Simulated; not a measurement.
This input was run:

```
crystal:
  lattice:
    - [4.0080796728, 0.0, 0.0]
    - [0.0, 7.9829047899, 0.0]
    - [0.0, 0.0, 5.6176043864]
  atoms:
    - { symbol: Zn, position: [0.0, 0.6113413257, -0.0173971059] }
    - { symbol: P, position: [0.5, 0.608221127, 0.7658777409] }
    - { symbol: Zn, position: [0.5, 0.3886586743, 0.4826028941] }
    - { symbol: P, position: [0.0, 0.391778873, 0.2658777409] }
    - { symbol: Sn, position: [0.0, 0.1395594475, 0.0162707363] }
    - { symbol: P, position: [0.5, 0.139460778, 0.7352486288] }
    - { symbol: Sn, position: [0.5, 0.8604405525, 0.5162707363] }
    - { symbol: P, position: [0.0, 0.860539222, 0.2352486288] }
kpoints:
  mp_grid: { grid: [8, 4, 6] }
  band_path:
    path:
      - [0.0, 0.0, 0.0]
      - [0.5, 0.0, 0.0]
      - [0.5, 0.5, 0.0]
      - [0.0, 0.5, 0.0]
      - [0.0, 0.0, 0.5]
      - [0.5, 0.0, 0.5]
      - [0.5, 0.5, 0.5]
      - [0.0, 0.5, 0.5]
    npoints: 1
hamiltonian:
  xc: r2scan
  dispersion: rvv10
scf:
  occupations: { method: fermi_dirac, width: 0.03 }
  n_extra_bands: 6
output:
  forces: true
  stress: true
  eigenvalues: true
```

Run as:
```bash
dft run input.yaml --threads 4 --pin off --max-ram 4608MiB --backend cpu --events-out ev --progress --plain --runs-dir out
```

What will the density of states look like?

There is a gap; over the k points computed it is 0.63 eV. The upper group of valence states starts about 8.3 eV under the valence-band top, with a gap beneath it; it holds about 44 electrons a cell. Within the window shown, the tallest peak of the filled states lies 7.0 eV under the valence-band top, at about 37 states per eV and cell.

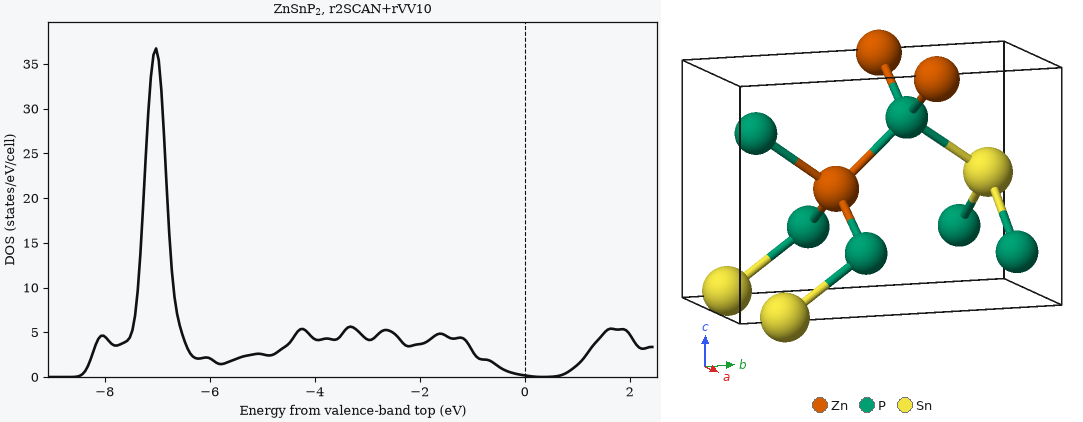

Density of states, beside the structure. Energies are counted from the top of the valence band. The curve is built from the levels of the k mesh with Gaussians 0.3 eV wide, which also blur the band edges.

The r2SCAN+rVV10 single point behind this (8 atoms in its input) needed 50 s on 4 threads of Arm Neoverse V1. The host was shared, and the program was a development build.
